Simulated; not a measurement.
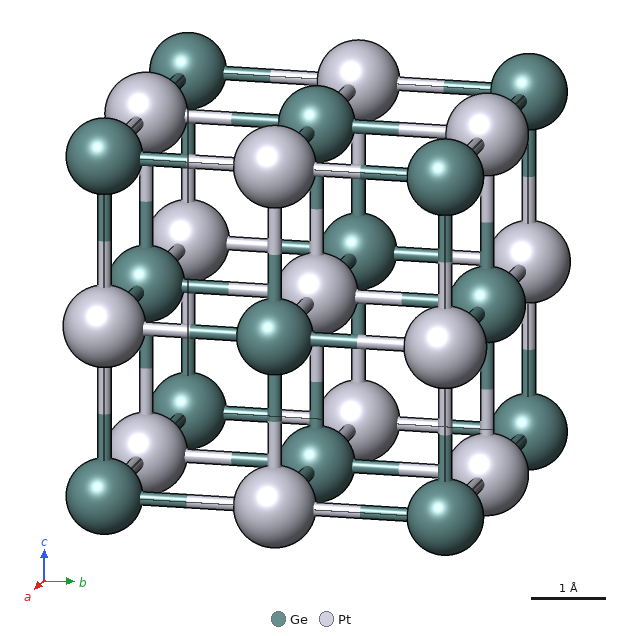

A ball-and-stick rendering, viewed slightly off an axis. The edges of the conventional unit cell are marked. Cell: a = 4.79 Å, b = 4.79 Å, c = 4.79 Å, α = 90.00°, β = 90.00°, γ = 90.00°.

Shown is a generated cell, made by putting these elements into a known structure type (the compound may or may not exist in this form), as it stood before any relaxation. It was the input of a calculation with the program.

Caption:

The solid is GePt. Space group: Fm-3m (No. 225). Lattice: face-centred cubic. Its structure type: rock salt (NaCl type). Cell content 4 Ge, 4 Pt; Z = 4. The neighbours of Ge are six Pt in an octahedral arrangement at about 2.4 Å. Each Pt has six Ge in an octahedral arrangement at about 2.4 Å. The bonds build a three-dimensional framework.

Run with DFT, PAW plane waves, PBE, spin-orbit and these settings: wavefunction cutoff 420 eV, k-points about 0.19 Å⁻¹ apart, Fermi-Dirac smearing of 0.1 eV, no moments seeded, so the run stays non-magnetic, spinor wavefunctions.

Is the electronic structure metallic or gapped?

A metal: bands cross the Fermi level.

List the Bader charges.

Ge +0.78 e; Pt -0.78 e.

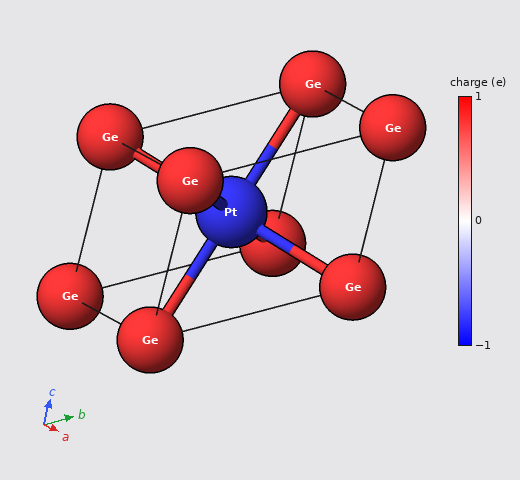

The atoms coloured by those charges. The run's cell of 2 atoms is drawn, so axes and origin can differ from the first picture.

Is this the optimised geometry for these settings?

No. All forces vanish to within 0.01 eV/Å. The pressure is 63.8 GPa, so the cell would expand.

Run time: the run behind this (2 atoms in its input) took 23 s on 2 threads (processor not recorded). The program was a development build.
